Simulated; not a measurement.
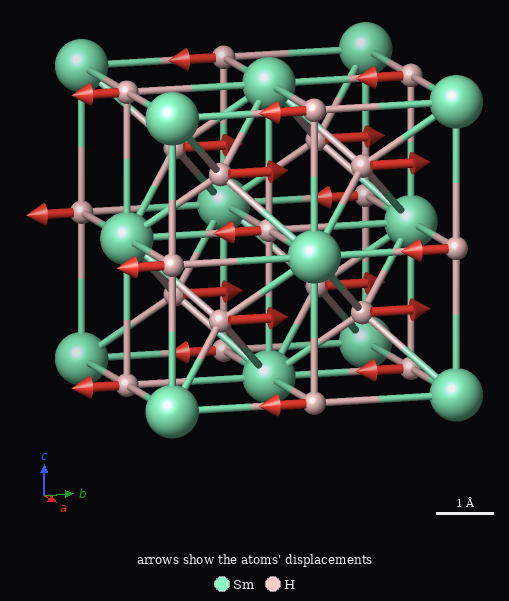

One vibrational mode of solid SmH3 (a generated structure) at the zone centre. The red arrows give the relative displacements of the atoms. The picture is a ball-and-stick view of the conventional cell (4 times the calculation's cell), seen slightly off an axis. Lengths and directions refer to the drawn axes.

The calculation used DFT PBE, scalar-relativistic, plane waves, PAW; 4f electrons in the core of a trivalent norm-conserving potential. Set-up: plane-wave cutoff 690 eV; k-point mesh 16 × 16 × 16; occupations fermi dirac; smearing width 0.15 eV; no spin polarisation.

The frequencies depend somewhat on the k-mesh and the smearing.

> Describe the mode and give its frequency.

This is the T₁u mode (triply degenerate; one member of the set is drawn) at 1002 cm⁻¹, optical level 2 of 3, counted from below (1 lower level is imaginary, so the structure is unstable), infrared-active by symmetry. The Sm atoms hardly move; the H (8c) sublattice moves against the H (4b) sublattice, along b. In this calculation the crystal has no gap, so free carriers would screen its infrared response.

Timing: the PBE phonon run behind this took 11 min (wall time) on one thread of Intel Xeon at 2.7 GHz, with a peak memory of 1.8 GiB. Launch command: `dft run input.yaml --threads 1 --pin off --max-ram 2560MiB --backend cpu --events-out ev --progress --plain --runs-dir out`. The host was shared with other jobs. The program was a development build.
